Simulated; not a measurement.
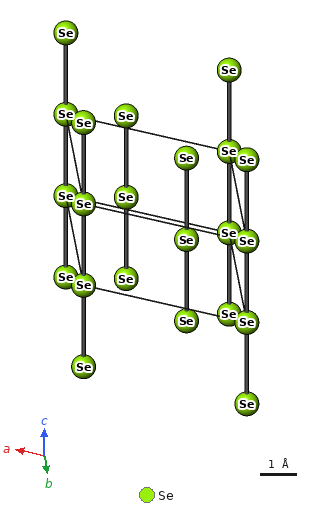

Starting structure of a crystal of Se (built on the omega_191 type). The picture is a ball-and-stick view of the cell of the calculation, seen from a free direction.

Case: omega type (P6/mmm, No. 191).

All numbers below come from DFT PBEsol, scalar-relativistic, plane waves, PAW.

The input:
```yaml
crystal:
  lattice:
    - [5.0647886413, 0.0, 0.0]
    - [-2.5323943207, 4.3862356282, 0.0]
    - [0.0, 0.0, 2.6595562034]
  atoms:
    - { symbol: Se, position: [0.0, 0.0, 0.0] }
    - { symbol: Se, position: [0.3333333333, 0.6666666667, 0.5] }
    - { symbol: Se, position: [0.6666666667, 0.3333333333, 0.5] }
basis:
  ecutwfc: 420
kpoints:
  mp_grid: { grid: [9, 9, 16] }
hamiltonian:
  xc: pbesol
scf:
  occupations: { method: gaussian, width: 0.1 }
output:
  forces: true
  stress: true
  eigenvalues: true
relax:
  adjacent_minimum: "off"
  f_tol: 0.01
  max_steps: 80
  cell: { stress_tol: 0.05 }
```

> Predict the outcome.

No atom moves by more than 0.005 Å relative to the cell. The drawn cell changes as follows: a = b 5.065 → 5.092 Å (+0.5 %), c 2.660 → 2.654 Å (−0.2 %); the volume changes by +0.9 %. Near-neighbour distances that change, for instance: Se1–Se1 2.660 → 2.654 Å. The space group stays P6/mmm (No. 191). After 3 accepted moves (5 points after the start) the energy has fallen by 0.6 meV per atom. All forces vanish by symmetry, so only the cell relaxes. The pressure goes from 0.58 to 0.00 GPa. The line search rejected the trial step at point 1 of the run, counted from 0. At 1 point the geometry stayed and the basis and grid were re-selected for the new cell (energy shift of less than 0.05 meV per atom at most each time).

The structure at the end:

```xyz
3
Lattice="5.0924 0.0000 0.0000 -2.5462 4.4102 0.0000 0.0000 0.0000 2.6544" Properties=species:S:1:pos:R:3 pbc="T T T"
Se    0.0000    0.0000    0.0000
Se    0.0000    2.9401    1.3272
Se    2.5462    1.4701    1.3272
```

Timing: the PBEsol cell relaxation behind this (3 atoms in its input) took 20 s of wall time on one thread (processor not recorded). The program was a development build.
